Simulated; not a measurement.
**Energy of GaCo along an even scaling of the cell**

System: GaCo (Pm-3m, 2 atoms in the cell).
Method: DFT PBE, scalar-relativistic, plane waves, PAW, spin-polarised.

The 7 runs differ only in the geometry, by an even scaling of the cell at fixed fractional positions. The structure was made by a generator, so it may or may not be a known phase.

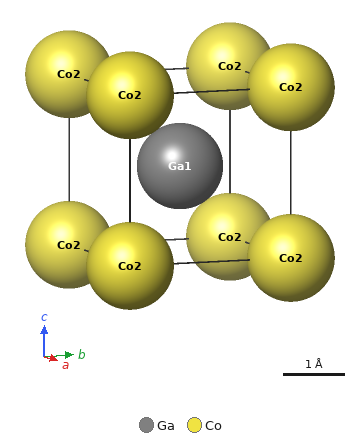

Figure 1. The structure of run 4 (spheres-only view of the cell of the calculation, seen slightly off an axis; atoms are numbered from 1 in the order of the input).

### Input of run 4
```yaml
crystal:
  lattice:
    - [2.8524702358, 0.0, 0.0]
    - [0.0, 2.8524702358, 0.0]
    - [0.0, 0.0, 2.8524702358]
  atoms:
    - { symbol: Ga, position: [0.5, 0.5, 0.5] }
    - { symbol: Co, position: [0.0, 0.0, 0.0], spin: 0.12 }
basis:
  ecutwfc: 420
kpoints:
  mp_grid: { grid: [20, 20, 20] }
hamiltonian:
  xc: pbe
scf:
  occupations: { method: gaussian, width: 0.1 }
output:
  forces: true
  stress: true
  eigenvalues: true
  populations: true
magnetization:
  spin_polarized: true
```

Command:
```bash
dft run input.yaml --threads 1 --pin off --max-ram 2560MiB --backend cpu --events-out ev --progress --plain --runs-dir out
```

Run 3 differs from it as follows:
```diff
-    - [2.8524702358, 0.0, 0.0]
-    - [0.0, 2.8524702358, 0.0]
-    - [0.0, 0.0, 2.8524702358]
+    - [2.8227548432, 0.0, 0.0]
+    - [0.0, 2.8227548432, 0.0]
+    - [0.0, 0.0, 2.8227548432]
```

### Results, with one run withheld

| run | volume per atom (Å³) | free energy per atom, from the lowest run given (meV) | pressure (GPa) |
| --- | --- | --- | --- |
| 1 | 10.528 | 115.34 | 30.48 |
| 2 | 10.887 | 58.24 | 20.79 |
| 3 | 11.246 | ? | ? |
| 4 | 11.605 | 0.69 | 5.77 |
| 5 | 12.323 | 0.00 | −4.82 |
| 6 | 12.681 | 15.42 | −8.83 |
| 7 | 13.160 | 48.53 | −13.17 |

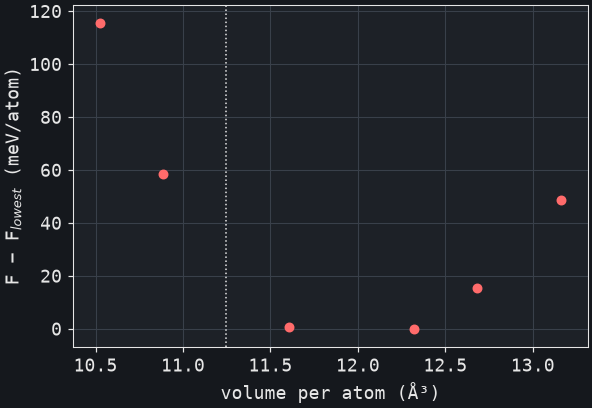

Figure 2. Free energy per atom of the runs given; the dotted line marks run 3.

What should run 3 give?

A cubic polynomial in V^(−2/3) (the Birch–Murnaghan form), fitted to the 6 runs given, misses them by at most 0.06 meV per atom. With x = V^(−2/3) − 0.19293 Å⁻², it reads F = −4.253 + 1430.4 x + 4.0671e+05 x² + 9.1429e+05 x³ (meV per atom). At run 3 it gives 21.07 meV per atom, and the run itself gives 21.08. The slope of the fit gives a pressure −dF/dV of 12.59 GPa there, and the run prints 12.63 GPa. The fit has its minimum at 11.965 Å³ per atom, where V d²F/dV² gives 175 GPa: the bulk modulus at this level, since symmetry fixes the shape and the positions.

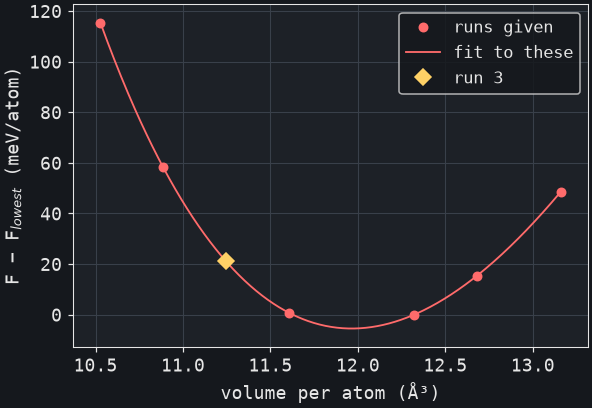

Figure 3. The fit and the withheld run.

### Output, shortened to warnings, some set-up lines, iterations and results (run 3)
```
WARN: the starting moments were not kept: the SCF closed with an absolute magnetisation of 5.8e-7 μB, where they sum to 0.12 μB in size (1 site). That is at most 0.1 of that sum. Measured as dr2_m measures the in/out step, that magnetisation stands 6.7e-13 eV from none, at or under the dr2_threshold of 1.0e-7 eV: it is no larger than a step whose dr2_m would equal this threshold. The system may …
Basis set: ecut = 420 eV, 461 PW (Γ), exchange–correlation on 40×40×40 points (8 copies of the dense FFT grid, shifted against one another)
Symmetry: 48 space group operations
k-points: 286 of 8000
Initial density: superposition of atomic densities (chi_scale 0.1, normalization cell)
[...]
SCF iter   1: F=—  HF=-8907.949602 eV  |F-HF|=—  |Δ(HF+E_count)|=         —  Δρ=4.26e-2 (↑4.26e-2 ↓3.37e-2)  dr2=7.16e-1  dr2_m=1.00e-2  M=0.036 μB ∫|m|=0.048 μB  β_m=0.30  …
SCF iter   2: F=—  HF=-8908.117059 eV  |F-HF|=—  |Δ(HF+E_count)|=   1.67e-1  Δρ=2.28e-2 (↑1.91e-2 ↓2.28e-2)  dr2=3.82e-1  dr2_m=3.14e-3  M=0.044 μB ∫|m|=0.058 μB  β_m=0.34  …
SCF iter   3: F=—  HF=-8908.822927 eV  |F-HF|=—  |Δ(HF+E_count)|=   7.06e-1  Δρ=1.34e-2 (↑1.23e-2 ↓1.34e-2)  dr2=9.22e-2  dr2_m=2.31e-3  M=0.038 μB ∫|m|=0.051 μB  β_m=0.50  …
SCF iter   4: F=—  HF=-8909.461448 eV  |F-HF|=—  |Δ(HF+E_count)|=   6.39e-1  Δρ=1.41e-2 (↑1.10e-2 ↓1.41e-2)  dr2=1.21e-1  dr2_m=5.36e-4  M=0.032 μB ∫|m|=0.042 μB  β_m=0.51  …
SCF iter   5: F=—  HF=-8909.594708 eV  |F-HF|=—  |Δ(HF+E_count)|=   1.33e-1  Δρ=7.12e-3 (↑5.37e-3 ↓7.12e-3)  dr2=2.83e-2  dr2_m=1.79e-4  M=0.028 μB ∫|m|=0.037 μB  β_m=0.76  …
[... 28 lines ...]
SCF iter  18: F=—  HF=-8909.631896 eV  |F-HF|=—  |Δ(HF+E_count)|=   4.08e-6  Δρ=2.07e-5 (↑1.44e-5 ↓2.07e-5)  dr2=1.58e-7  dr2_m=5.27e-9  M=0.000 μB ∫|m|=0.000 μB  β_m=0.96  …
SCF iter  19: F=-8909.631896 eV  HF=-8909.631896 eV  |F-HF|=1.86e-10  |Δ(HF+E_count)|=   8.68e-9  Δρ=1.31e-6 (↑1.21e-6 ↓1.31e-6)  dr2=6.38e-11  dr2_m=2.98e-10  M=0.000 μB …
SCF iter  20: F=-8909.631896 eV  HF=-8909.631896 eV  |F-HF|=1.27e-11  |Δ(HF+E_count)|=   1.07e-9  Δρ=6.35e-7 (↑5.70e-7 ↓6.35e-7)  dr2=1.26e-11  dr2_m=7.16e-11  M=0.000 μB …
SCF iter  21: F=-8909.631896 eV  HF=-8909.631896 eV  |F-HF|=3.64e-12  |Δ(HF+E_count)|=  1.67e-10  Δρ=2.00e-7 (↑1.76e-7 ↓2.00e-7)  dr2=1.61e-13  dr2_m=7.24e-12  M=0.000 μB …
SCF 2 converged in 21 iterations: F = -8909.631896 eV  dr2 = 1.61e-13
WARN: the starting moments were not kept: the SCF closed with an absolute magnetisation of 5.8e-7 μB, where they sum to 0.12 μB in size (1 site). That is at most 0.1 of that sum. Measured as dr2_m measures the in/out step, that magnetisation stands 6.7e-13 eV from none, at or under the …
SCF converged after 15 iterations
Magnetization: 0.0000 μB (15.0000 up, 15.0000 down)
Absolute magnetization: 0.0000 μB (∫|ρ↑−ρ↓|, with the PAW one-centre terms)
Spin contamination: 0.0000 ħ² per cell (⟨S²⟩ above its minimum at these occupations)
Per-site moments (μB) at R_I (Å): [(-2.200372668231837e-8, 1.0083881786825386), (5.195844712624092e-7, 1.0083881786825386)]
Free energy (F): -8909.631896 eV
Harris-Foulkes:  -8909.631896 eV  (|F-HF|=1.82e-12)
Internal energy: -8909.626258 eV  (E = F + TS)
E sigma→0 (E₀):  -8909.629077 eV
Entropy (-TS):   -0.005638 eV (-2.819 meV/atom)
Fermi energy:    18.173239 eV
--- Per-component energies (eV) ---
  E_band       = -183.118305
  E_kinetic    = 576.323973
  E_local      = -4356.475744  (includes V_loc(G=0)·N_el)
  E_nonlocal   = 884.565792
  E_hartree    = 1943.164143
  E_xc         = -230.236551
  E_vxc        = -266.233288  (∫ρ·V_xc dr)
  E_paw        = -3508.372680  (= ΣΔE_a)
  E_vpaw       = -907.627432  (= ΣTr[D̂ρ^β])
[...]
```

The program warns: starting moments were lost or changed.

Time and hardware: 7 timed runs behind this (PBE single point; inputs of 2 atoms) took 25 to 60 s of wall time each (median 48 s), on one thread of Arm Neoverse V2. The hosts were shared, and the program was a development build.
